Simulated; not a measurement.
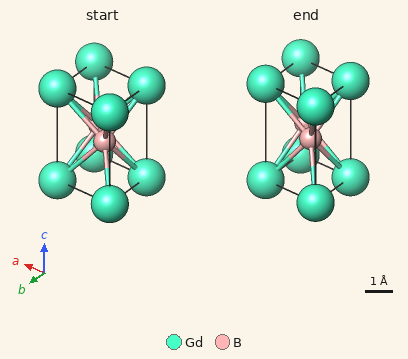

The structure of crystalline GdB2 (a generated structure, set up in P6/mmm) before (left) and after (right) a relaxation, at one scale.

The picture is a ball-and-stick view of the cell of the calculation, seen from a free direction.

The calculation used DFT PBEsol, scalar-relativistic, plane waves, PAW.

The input:
```yaml
crystal:
  lattice:
    - [3.42980754, 0.0, 0.0]
    - [-1.71490377, 2.97030046, 0.0]
    - [0.0, 0.0, 3.71366549]
  atoms:
    - { symbol: Gd, position: [0.0, 0.0, 0.0], spin: 7.67 }
    - { symbol: B, position: [0.3333333333, 0.6666666667, 0.5] }
    - { symbol: B, position: [0.6666666667, 0.3333333333, 0.5] }
basis:
  ecutwfc: 420
kpoints:
  mp_grid: { grid: [12, 12, 8] }
hamiltonian:
  xc: pbesol
scf:
  occupations: { method: gaussian, width: 0.05 }
  lower_state_search: "off"
output:
  forces: true
  stress: true
  eigenvalues: true
  populations: true
  hubbard: { sites: [{ species: Gd, l: f }] }
magnetization:
  spin_polarized: true
relax:
  adjacent_minimum: "off"
  f_tol: 0.005
  max_steps: 80
  cell: { stress_tol: 0.05 }
```

Launched with:
```bash
dft run input.yaml --threads 8 --pin off --max-ram 14336MiB --backend cpu --events-out ev --progress --plain --runs-dir out
```

**What changed between the two?**

No atom moves by more than 0.005 Å relative to the cell. Cell: a = b 3.430 → 3.268 Å (−4.7 %), c 3.714 → 3.900 Å (+5.0 %). Volume −4.7 %. Some distances before and after: Gd1–Gd1 3.430 → 3.268 Å, B2–B3 1.980 → 1.887 Å. The space group stays P6/mmm (No. 191). The energy falls by 65.3 meV per atom in 4 accepted moves (6 points after the start). All forces vanish by symmetry, so only the cell relaxes. The pressure goes from −6.03 to 0.00 GPa. The SCF was repeated twice at an unchanged geometry on a basis and grid sized afresh for the cell, which shifted the energy by 0.1 meV per atom at most. Cost: 11 s on 8 threads of Arm Neoverse V1, on a shared host, peak memory 0.48 GiB.
